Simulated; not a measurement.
# CrO₂: what the fields show

The calculation's input:

```
crystal:
  lattice:
    - [0.0, 2.3541288082, 2.3541288082]
    - [2.3541288082, 0.0, 2.3541288082]
    - [2.3541288082, 2.3541288082, 0.0]
  atoms:
    - { symbol: Cr, position: [0.0, 0.0, 0.0], spin: 2.05 }
    - { symbol: O, position: [0.25, 0.25, 0.25] }
    - { symbol: O, position: [0.75, 0.75, 0.75] }
basis:
  ecutwfc: 420
kpoints:
  mp_grid: { grid: [14, 14, 14] }
hamiltonian:
  xc: pbe
scf:
  occupations: { method: gaussian, width: 0.02 }
output:
  forces: true
  stress: true
  eigenvalues: true
  populations: true
  write_density: true
  write_potential: true
  elf: true
  volumetric_format: npy
magnetization:
  spin_polarized: true
relax:
  adjacent_minimum: "off"
  f_tol: 0.01
  max_steps: 80
  cell: { stress_tol: 0.05 }
```

Launched as:

```sh
dft run input.yaml --threads 1 --pin off --max-ram 2560MiB --backend cpu --events-out ev --progress --plain --runs-dir out
```

Below, planes, directions and counts refer to the conventional cell (a = 4.71 Å, b = 4.71 Å, c = 4.71 Å, α = 90.00°, β = 90.00°, γ = 90.00°).

The fields are those of the relaxed geometry.

Space group Fm-3m; started from the fluorite_225 prototype, which need not be the ambient phase; spin-polarised.

Computed with DFT PBE, scalar-relativistic, plane waves, PAW.

The density is the valence pseudo-density of a PAW calculation; it isn't the true density close to the nuclei.

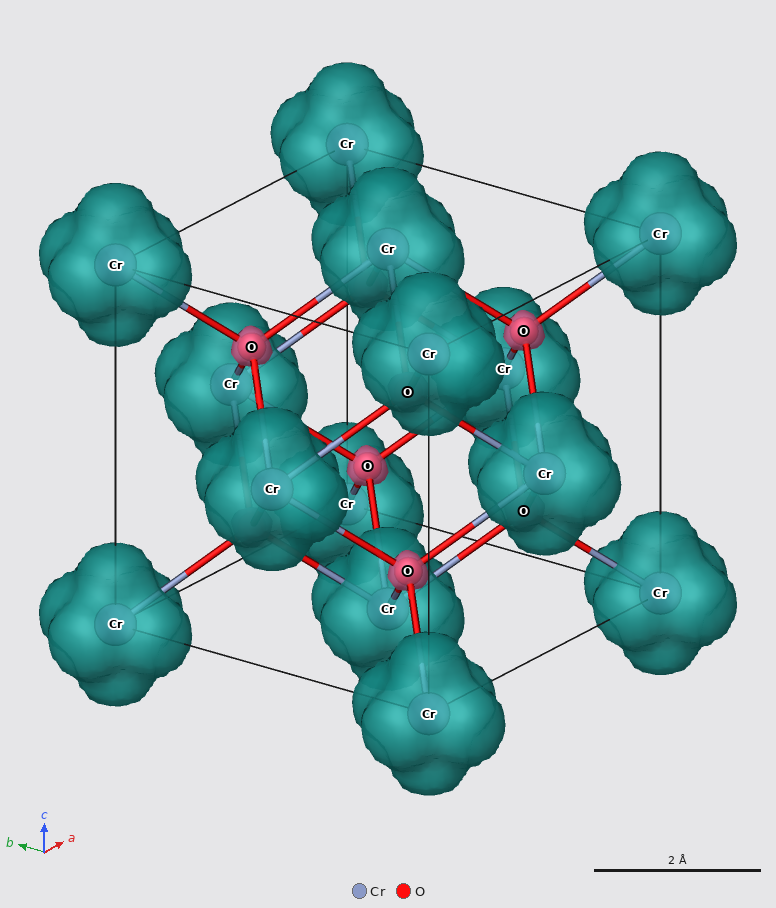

Figure 1. Isosurfaces of the spin density (up minus down) at +0.15 (teal) and −0.15 e/Å³ (pink), seen at an oblique angle. Sticks mark near contacts.

Question: Which atoms carry the moments, and with what signs?

Answer: The largest spin moments sit on Cr: +1.9 μB (×4) in one cell of 12 atoms, with smaller moments on O (up to −0.10 μB): parallel main moments, as the calculation's own cell holds one site of this kind. The cell of the calculation (3 atoms) carries 2.0 μB of net spin moment.

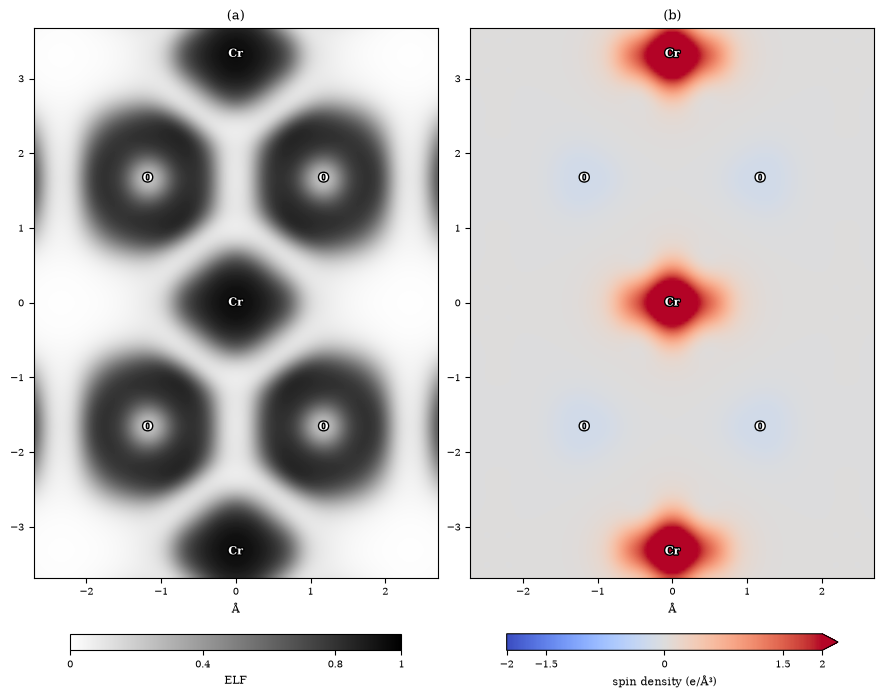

Figure 2. (a) ELF; (b) spin density (up minus down) on the (101) plane of the conventional cell.

Question: What do the fields say about this system?

Answer:
- The plane passes through Cr and O nuclei.
- Cr–O (2.04 Å): the ELF peaks at about 0.85 in the valence shell of O, 0.7 Å from its nucleus, and is about 0.25 at the midpoint; no localised pair shows between them.
- The features right at Cr lie inside the PAW spheres, where the map follows smoothed inner orbitals and isn't to be read closely.

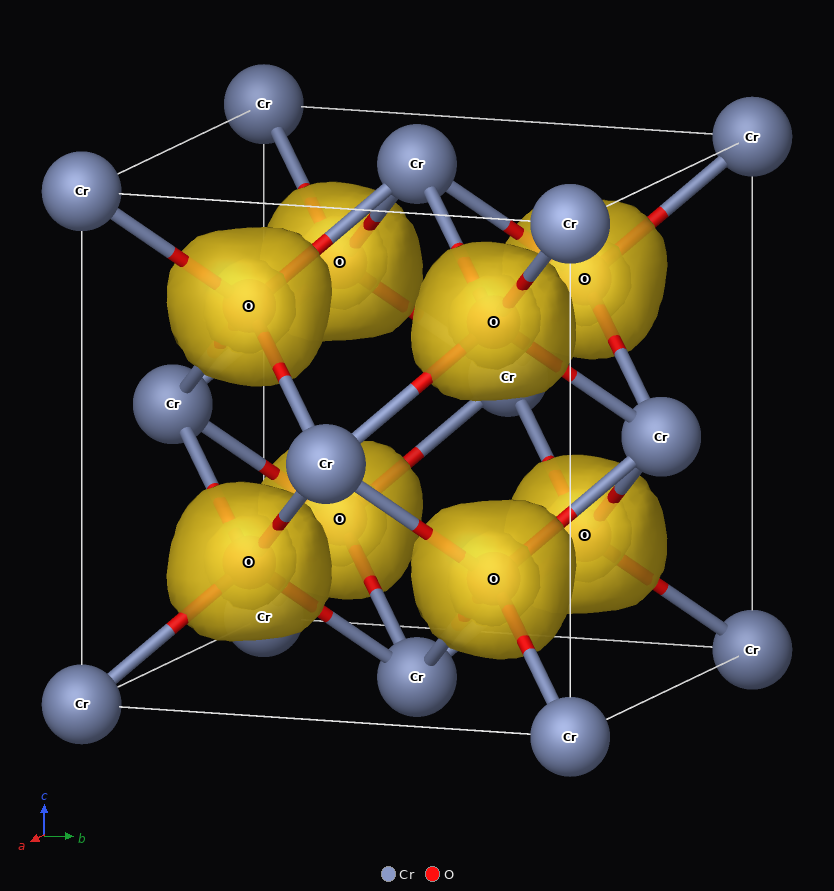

Figure 3. Isosurface of the ELF at 0.75 (yellow), seen slightly off an axis. Only the valence region is drawn (cores and ρ < 0.01 e/Å³ removed). Sticks mark near contacts.

Question: Where are the electrons localised?

Answer: The ELF exceeds this value in eight regions wrapped around O (the valence shell of each), counted in one cell of 12 atoms. Any copies at cell faces, edges or corners count once.

Question: Metal or insulator at this level of theory?

Answer: It is gapped, with a Kohn–Sham gap of 0.55 eV at the computed k-points, an upper bound to the gap of this method.

Time and hardware: the PBE cell relaxation behind this (3 atoms in its input) took 6.4 s on one thread of AMD EPYC 9B45 (Zen 5), with a peak memory of 0.43 GiB. The host was shared with other jobs. The program was a development build.
